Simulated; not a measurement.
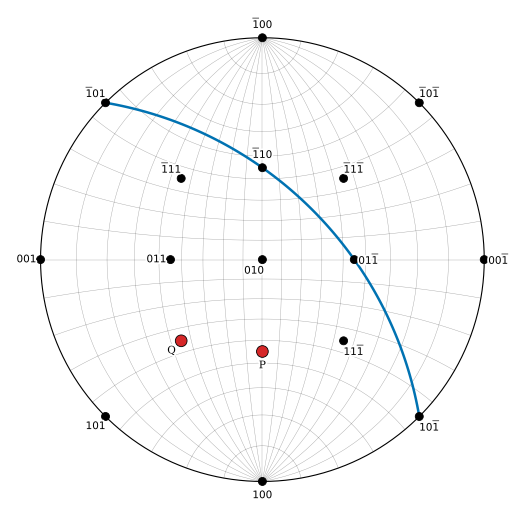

Stereographic projection of plane normals (upper hemisphere) centred on (0 1 0). Crystal: W3N4, the geometry relaxed with the program, DFT PBE, scalar-relativistic, plane waves, PAW; the starting structure was generated, so it need not be a known form of this composition. Symmetry computed with spglib at a tolerance of 0.002 Å; standard conventional cell.

a = 4.532 Å, b = 4.532 Å, c = 4.532 Å, α = 90.00°, β = 90.00°, γ = 90.00°.

Index the poles marked P, Q.

Answer. P is (1 1 0), 45.0° from the centre; Q is (1 1 1), 54.7° from the centre.

Which zone does the coloured great circle trace?

Answer. The zone [1 1 1]: its poles satisfy h + k + l = 0.

What is the angle between the normals of (1 1 1) and (−1 1 0), and what are their d_hkl = 1/|g|?

Answer. 90.0°; d = 2.617 Å and 3.205 Å.

Run time: the PBE cell relaxation behind this (7 atoms in its input) took 56 s of wall time on one thread of Arm Neoverse V2, with a peak memory of 0.37 GiB. The host was shared, and the program was a development build.
